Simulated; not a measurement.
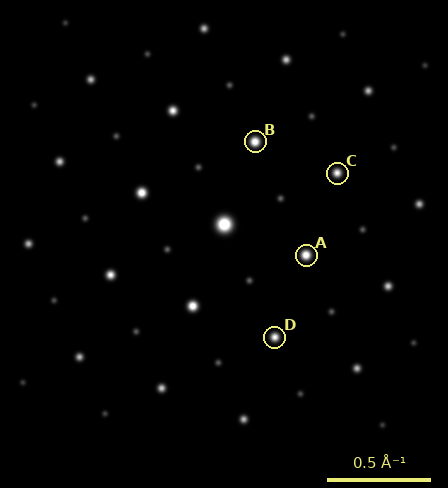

Simulated selected-area electron diffraction pattern (200 kV, kinematic approximation, thin crystal, B = 0.3 Å² for all atoms). The zone axis points towards the electron source and the pattern is seen from the source side.

Crystal: ZrIr, space group Pm-3m (No. 221), a = 3.305 Å. Structure: the geometry relaxed with the program, DFT, PAW plane waves, pbe; the starting structure was generated, so it need not be a known form of this composition.

Spot A is indexed -1 -1 0 and spot B 1 -1 0.

Index the other marked spots.

Answer. C = A + B = 0 -2 0 (d = 1.652 Å). D = A − B = -2 0 0 (d = 1.652 Å).

Find the zone axis.

Answer. The cross product of A and B is parallel to [001]; every spot obeys hu + kv + lw = 0.

What are the spacings of A and B and the angle between them?

Answer. d(A) = 2.337 Å, d(B) = 2.337 Å, and the angle is 90.0°.

The run behind this (2 atoms in its input) took 11 s on 2 threads of Arm Neoverse V1. The command was `dft run input.yaml --threads 2 --pin off --max-ram 3584MiB --backend cpu --events-out ev --progress --plain --runs-dir out`. The host was shared with other jobs. The program was a development build.
